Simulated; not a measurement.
System: EuI2, space group Fm-3m, 3 atoms in the cell, fluorite type.

```cif
data_structure
_symmetry_space_group_name_H-M 'P 1'
_symmetry_Int_Tables_number 1
_cell_length_a 5.6738
_cell_length_b 5.6738
_cell_length_c 5.6738
_cell_angle_alpha 60.000
_cell_angle_beta 60.000
_cell_angle_gamma 60.000
_cell_volume 129.15
loop_
_atom_site_label
_atom_site_type_symbol
_atom_site_fract_x
_atom_site_fract_y
_atom_site_fract_z
_atom_site_occupancy
Eu1 Eu 0.00000 0.00000 0.00000 1
I1 I 0.25000 0.25000 0.25000 1
I2 I 0.75000 0.75000 0.75000 1
```

Level of theory: DFT PBE+U, scalar-relativistic, plane waves, PAW, Ueff = 6 eV on Eu f, spin-polarised, 6×6×6 k mesh, 420 eV cutoff.

How will the Eu f shell be filled?

Counting eigenvalues over 0.6 as filled, Eu has 7 filled f states (f⁷), 7 up and 0 down; the eigenvalues sum to 7.0.

The structure was built from a prototype or by substitution, so it need not be a known phase. Spin-orbit coupling is left out, which matters for Eu. Open shells can settle in several states, and this one need not be the lowest.

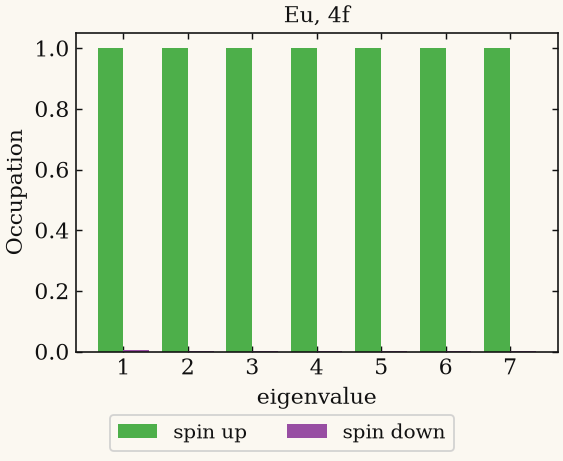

Eigenvalues of the local occupation matrix of the f shell (Löwdin-orthogonalised atomic projectors).

Timing: the run behind this (3 atoms in its input, 3 SCF iterations) took 4.3 s (wall time) on 2 threads of Arm Neoverse V2, with a peak memory of 0.51 GiB. Launch command: `dft run input.yaml --threads 2 --pin off --max-ram 2662MiB --backend cpu --events-out ev --progress --plain --runs-dir out`. The host was shared, and the program was a development build.
